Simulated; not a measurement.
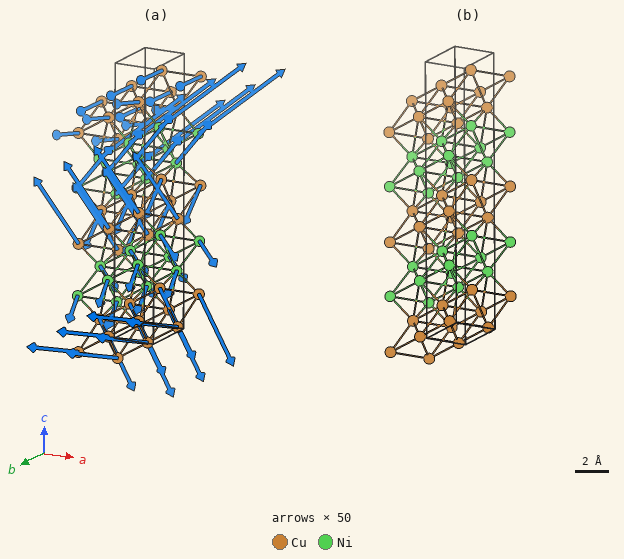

The structure of a crystal of Cu3Ni2 (a generated structure, set up in P1) (coarse preliminary run) before (left) and after (right) a relaxation, at one scale. The blue arrows give the displacements (the part carried along by the change of the cell is left out), 50 times their true length.

The picture is a ball-and-stick view of the cell of the calculation, repeated 2 × 3 × 1 with one cell outlined, seen from a free direction.

Computed with DFT PBE, scalar-relativistic, plane waves, PAW.

Input
```yaml
crystal:
  lattice:
    - [2.5472531659, -0.0294322381, 0.0190803053]
    - [-1.2991156439, 2.184541115, -0.0042085953]
    - [0.1578265205, 0.0509234849, 20.7938605602]
  atoms:
    - { symbol: Cu, position: [0.3303335712, 0.6458542174, 0.8455907643] }
    - { symbol: Cu, position: [0.3672773816, 0.6734676944, 0.0519944018] }
    - { symbol: Cu, position: [0.3787780079, 0.6923613016, 0.4463863804] }
    - { symbol: Cu, position: [0.6952211529, 0.3534835957, 0.9515143151] }
    - { symbol: Cu, position: [0.6108427484, 0.28504318, 0.1549117454] }
    - { symbol: Cu, position: [0.6537146837, 0.3024105939, 0.551680833] }
    - { symbol: Ni, position: [0.353203309, 0.7175301561, 0.6504520512] }
    - { symbol: Ni, position: [0.3164022934, 0.6385541157, 0.2531539436] }
    - { symbol: Ni, position: [0.6542151437, 0.380779914, 0.7446550915] }
    - { symbol: Ni, position: [0.6400117081, 0.3105152312, 0.3496604736] }
basis:
  ecutwfc: 420
kpoints:
  mp_grid: { grid: [12, 12, 1] }
hamiltonian:
  xc: pbe
scf:
  occupations: { method: gaussian, width: 0.2 }
  lower_state_search: "off"
output:
  forces: true
  stress: true
  eigenvalues: true
relax:
  adjacent_minimum: "off"
  f_tol: 0.025
  max_steps: 60
  cell: { stress_tol: 0.25 }
```

Command:
```bash
dft run input.yaml --threads 4 --pin off --max-ram 8192MiB --backend cpu --events-out ev --progress --plain --runs-dir out
```

Question: Summarise the run.

Answer: Over 2 accepted moves (3 points after the start) the energy falls by 12.5 meV per atom. Largest force component: 0.53 eV/Å at the start, 0.0098 eV/Å at the end. Pressure: 0.68 GPa at the start and −0.17 GPa at the end. The SCF was repeated once at an unchanged geometry on a basis and grid sized afresh for the cell, which shifted the energy by less than 0.05 meV per atom at most. The largest move relative to the cell is that of Ni9, 0.14 Å in a general direction near [1 −3 0]. By element the largest moves are Ni 0.14 Å, Cu 0.12 Å. The drawn cell changes as follows: a 2.547 → 2.524 Å (−0.9 %), b 2.542 → 2.525 Å (−0.7 %), c 20.795 → 20.828 Å (+0.2 %), α 90.2° → 90.0°, β 89.1° → 90.0°, γ 121.4° → 120.0°; the volume changes by +0.1 %. Some distances before and after: Cu6–Ni7 2.409 → 2.530 Å, Cu1–Cu4 2.691 → 2.571 Å, Cu3–Ni10 2.418 → 2.528 Å, Cu3–Cu6 2.678 → 2.578 Å. The space group, which depends on the tolerance, stays P1 (No. 1). Cost: 3.5 min on 4 threads of Intel(R) Xeon(R) Processor @ 2.50GHz (Skylake/Cascade Lake), on a shared host, peak memory 1.1 GiB.

Limits of the set-up: an element that often carries a moment was run without spin polarisation.
